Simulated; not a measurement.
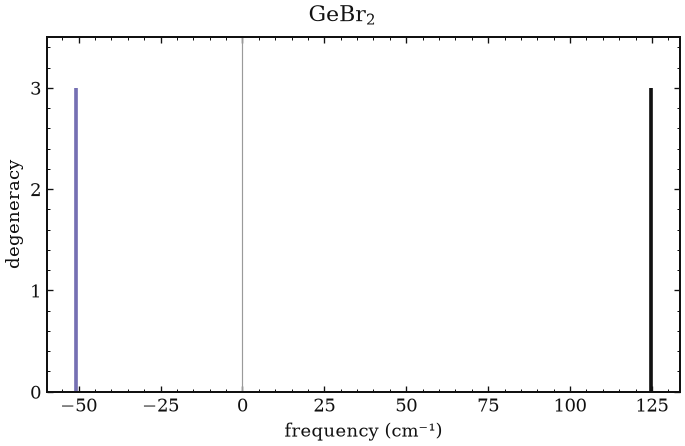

The figure shows the zone-centre optical phonon frequencies (the three acoustic modes are left out) for GeBr₂, space group Fm-3m (No. 225) (cell built by us, not taken from a database). Imaginary frequencies are drawn as negative.

Structure:
```cif
data_structure
_symmetry_space_group_name_H-M 'P 1'
_symmetry_Int_Tables_number 1
_cell_length_a 4.8672
_cell_length_b 4.8672
_cell_length_c 4.8672
_cell_angle_alpha 60.000
_cell_angle_beta 60.000
_cell_angle_gamma 60.000
_cell_volume 81.53
loop_
_atom_site_label
_atom_site_type_symbol
_atom_site_fract_x
_atom_site_fract_y
_atom_site_fract_z
_atom_site_occupancy
Ge1 Ge 0.00000 0.00000 0.00000 1
Br1 Br 0.25000 0.25000 0.25000 1
Br2 Br 0.75000 0.75000 0.75000 1
```

Computed with an electronic-structure code: harmonic phonon frequencies at the zone centre with atoms at rest in the given cell, without the long-range term of polar modes, the three translations left out, imaginary frequencies are negative; plane waves with PAW datasets, Γ-centred k mesh. Level: PBEsol, spin-orbit.

```
      setting            value
  wave cutoff           420 eV
       k mesh            8×8×8
  occupations            fixed
     pressure         -0.5 GPa
phonon method  linear response
```

Is the structure dynamically stable by these modes?

Answer. Three modes are imaginary, the softest at 50.9i cm⁻¹, so the structure is dynamically unstable.

What is the highest frequency?

Answer. The highest mode lies at 124.8 cm⁻¹ (without the field of polar modes).

The computed values:

```
frequency (cm⁻¹)
           -50.9
           -50.9
           -50.9
           124.8
           124.8
           124.8
```

Time and hardware: the PBEsol phonon run with spin-orbit coupling behind this took 13 min (wall time) on one thread of AMD EPYC 7R43 (Zen 3), with a peak memory of 2 GiB. Launch command: `dft run input.yaml --threads 1 --pin off --max-ram 2560MiB --backend cpu --events-out ev --progress --plain --runs-dir out`. The host was shared, and the program was a development build.
